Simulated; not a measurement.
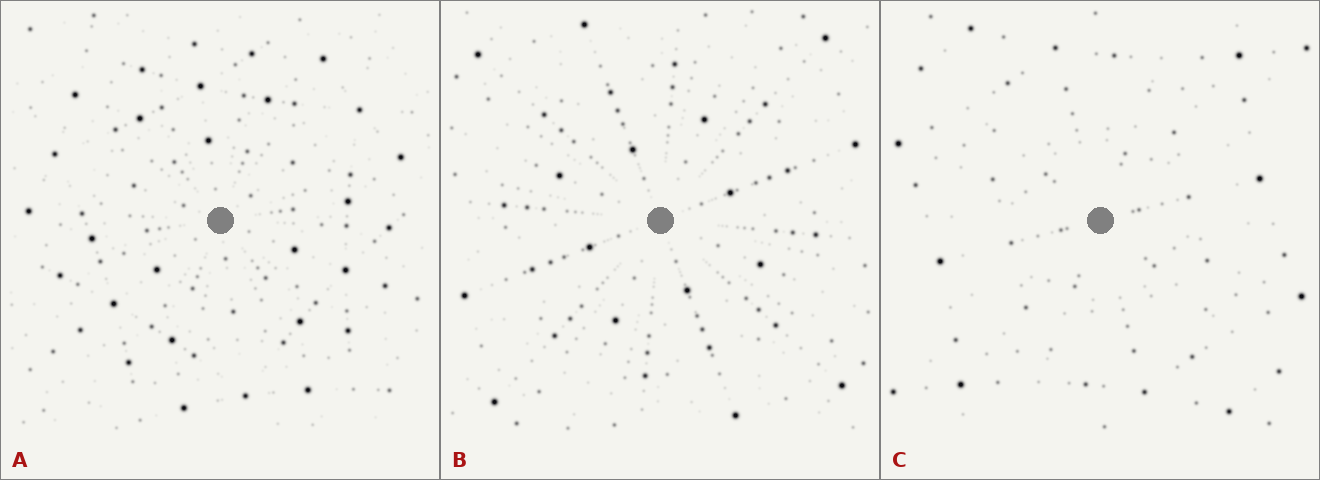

Simulated back-reflection Laue patterns (white X-rays, 0.45 to 2.2 Å, flat plate covering ±45° about the beam, kinematic intensities, seen from the source). Crystal: P, space group Pm-3n (No. 223), a = 4.912 Å. Structure: the input geometry of an electronic-structure calculation (not necessarily at equilibrium); the starting structure was generated, so it need not be a known form of this composition.

### The directions [001], [110], [111] point towards the source, in some order. Which is which?

A: [111], symmetry 3m (a threefold axis with three mirror lines). B: [001], symmetry 4mm (a fourfold axis with mirror lines). C: [110], symmetry 2mm (a twofold axis with two mirror lines). The Laue class is m-3m.

The calculation behind this (8 atoms in its input) took 9.7 s on 2 threads (processor not recorded). The program was a development build.
